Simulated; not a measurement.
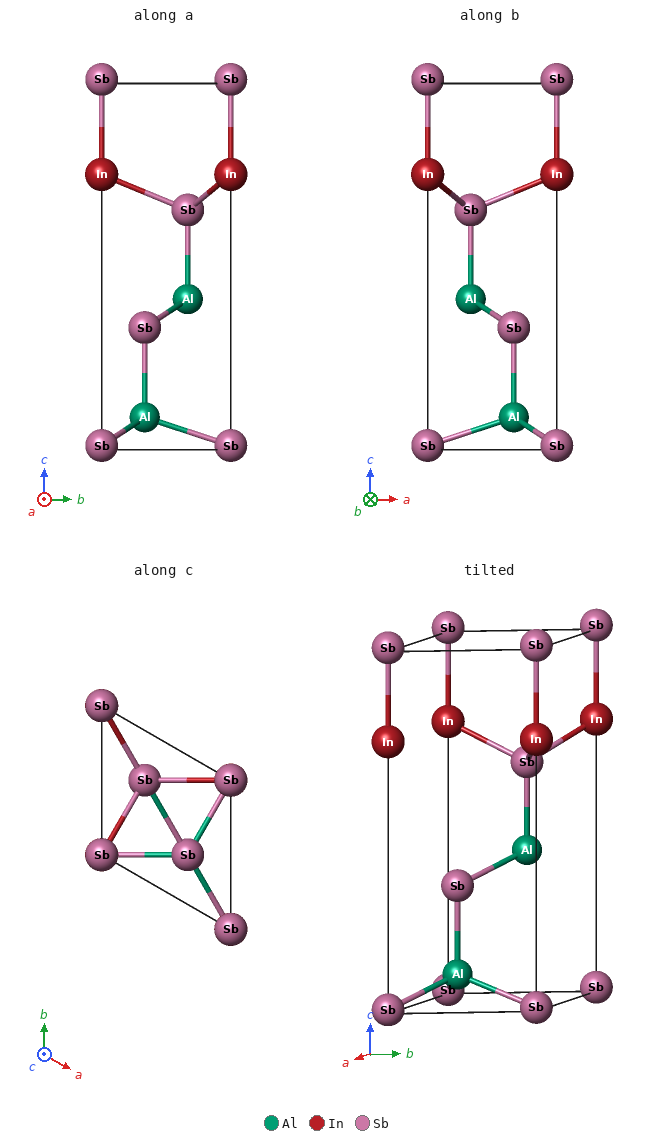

This ball-and-stick model is shown along the a axis, along the b axis, along the c axis and slightly off an axis. The lines enclose the conventional unit cell; boundary atoms appear with their images.

Lattice parameters: a = 4.4933 Å, b = 4.4933 Å, c = 11.0272 Å, α = 90.000°, β = 90.000°, γ = 120.000°.

From the views, write a CIF in P1 with every atom of the cell, with free fractional coordinates to two decimals.

Answer.
```cif
data_structure
_symmetry_space_group_name_H-M 'P 1'
_symmetry_Int_Tables_number 1
_cell_length_a 4.4933
_cell_length_b 4.4933
_cell_length_c 11.0272
_cell_angle_alpha 90.000
_cell_angle_beta 90.000
_cell_angle_gamma 120.000
_cell_volume 192.81
loop_
_atom_site_label
_atom_site_type_symbol
_atom_site_fract_x
_atom_site_fract_y
_atom_site_fract_z
_atom_site_occupancy
Al1 Al 0.3333 0.6667 0.41 1
Al2 Al 0.6667 0.3333 0.09 1
In1 In 0.00 0.00 0.75 1
Sb1 Sb 0.00 0.00 0.01 1
Sb2 Sb 0.3333 0.6667 0.65 1
Sb3 Sb 0.6667 0.3333 0.3333 1
```

The initial geometry was a structure type filled with these elements by a generator (whether the compound takes this form wasn't checked). Earlier steps of the study, as a rule a relaxation of our own, may have changed the cell and positions, so they can lie some per cent off the listed ones. It was set up as input for a calculation with the program.

The PBE single point behind this (6 atoms in its input) was stopped at its time limit after 9.2 min of wall time on one thread of Intel Xeon at 2.5 GHz (Skylake/Cascade Lake), with a peak memory of 1.2 GiB. Launch command: `dft run input.yaml --threads 1 --pin off --max-ram 2560MiB --backend cpu --events-out ev --progress --plain --runs-dir out`. The host was shared with other jobs. The program was a development build.
